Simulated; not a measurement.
The coordinates of a crystal:

```cif
data_structure
_symmetry_space_group_name_H-M 'I 4/m m m'
_symmetry_Int_Tables_number 139
_cell_length_a 3.2216
_cell_length_b 3.2216
_cell_length_c 5.0454
_cell_angle_alpha 90.000
_cell_angle_beta 90.000
_cell_angle_gamma 90.000
_cell_volume 52.37
loop_
_atom_site_label
_atom_site_type_symbol
_atom_site_symmetry_multiplicity
_atom_site_Wyckoff_symbol
_atom_site_fract_x
_atom_site_fract_y
_atom_site_fract_z
_atom_site_occupancy
In1 In 2 a 0.00000 0.00000 0.00000 1
```

Question: What does this file describe?

Answer: The element is indium. Space group: I4/mmm (No. 139). Lattice: body-centred tetragonal. The cell holds two atoms. Each In atom has twelve In in a cuboctahedral arrangement at 3.22 to 3.40 Å around it. The bonds build a three-dimensional framework.

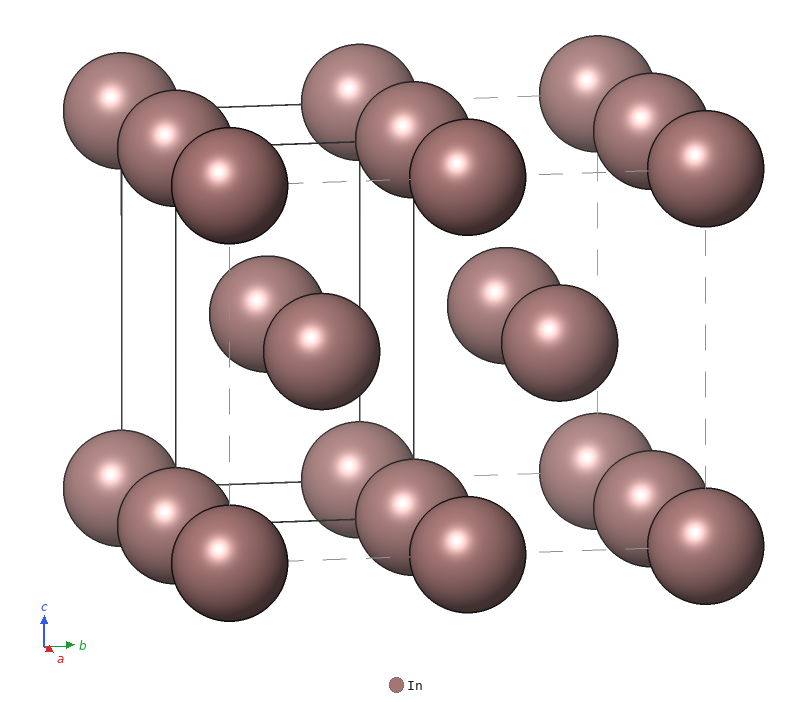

Drawn in the spheres-only manner and seen slightly off an axis. A block of 2×2×1 cells is shown, with one conventional unit cell in solid outline.

It goes back to the standard structure of this element. The cell was then set to another volume. It was relaxed at fixed volume with DFT r2SCAN, scalar-relativistic, plane waves, PAW.

Time and hardware: a run of the r2SCAN fixed-volume relaxation behind this took 27 s on 2 threads (processor not recorded). The program was a development build.
